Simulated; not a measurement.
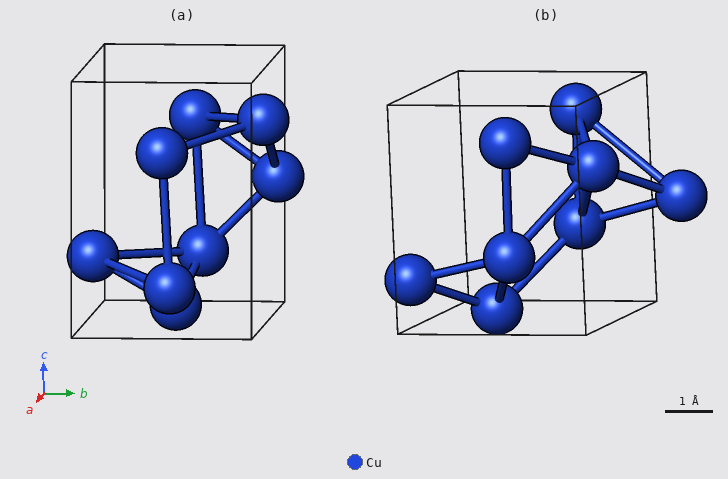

The structure of a crystal of Cu (a generated structure, set up in P1) (coarse preliminary run) before (left) and after (right) a relaxation, at one scale.

The picture is a ball-and-stick view of the cell of the calculation, seen slightly off an axis.

The calculation used DFT PBE, scalar-relativistic, plane waves, PAW.

Input file:
```yaml
crystal:
  lattice:
    - [-2.0403314488, 2.0470500406, 2.7364243627]
    - [2.0214006958, -1.9736661265, 2.6668409516]
    - [3.9855663431, 3.9445503657, 0.0410447962]
  atoms:
    - { symbol: Cu, position: [0.4702583121, 1.0220887995, 0.2418246621] }
    - { symbol: Cu, position: [-0.0054437192, 0.5019832427, 0.7233734935] }
    - { symbol: Cu, position: [0.9976814036, 0.544413146, 0.1968562426] }
    - { symbol: Cu, position: [0.5080784272, -0.0251897624, 0.7847179231] }
    - { symbol: Cu, position: [0.4954748255, 0.4862141252, 0.0591549222] }
    - { symbol: Cu, position: [1.0339507509, -0.0295095511, 0.4940727566] }
basis:
  ecutwfc: 420
kpoints:
  mp_grid: { grid: [6, 6, 4] }
hamiltonian:
  xc: pbe
scf:
  occupations: { method: gaussian, width: 0.2 }
  lower_state_search: "off"
output:
  forces: true
  stress: true
  eigenvalues: true
relax:
  adjacent_minimum: "off"
  f_tol: 0.025
  max_steps: 60
  cell: { stress_tol: 0.25 }
```

Command:
```bash
dft run input.yaml --threads 1 --pin off --max-ram 2560MiB --backend cpu --events-out ev --progress --plain --runs-dir out
```

Describe what moved and what it gained.

Answer. The run was cut off at its time limit before the relaxation converged, so the last structure is only a point on the way. After 9 geometry steps the energy has fallen by 3.404 eV per cell of the calculation. Largest force component: 3.5 eV/Å at the start, 0.26 eV/Å at the end. Pressure: 7.42 GPa at the start and 0.56 GPa at the end. Cu6 moves most relative to the cell: 1.07 Å roughly along [2 3 0]. The volume changes by −18.2 %, with a 3.980 → 3.935 Å (−1.1 %), b 3.885 → 4.043 Å (+4.1 %), c 5.608 → 5.018 Å (−10.5 %), α 89.0° → 93.8°, β 89.9° → 88.7°, γ 93.2° → 117.2°. Near-neighbour distances that change, for instance: Cu2–Cu5 4.643 → 2.470 Å, Cu3–Cu6 4.620 → 2.478 Å, Cu4–Cu6 4.567 → 2.498 Å, Cu1–Cu5 4.477 → 2.499 Å. New near contacts form: Cu1–Cu5 (4.48 → 2.50 Å), Cu2–Cu5 (4.64 → 2.47 Å), Cu3–Cu6 (4.62 → 2.48 Å), Cu4–Cu6 (4.57 → 2.50 Å). The space group stays P1 (No. 1).

Timing: the PBE cell relaxation behind this (6 atoms in its input) was stopped at its time limit after 9.7 min of wall time on one thread of Arm Neoverse V2, with a peak memory of 0.62 GiB. The host was shared, and the program was a development build.
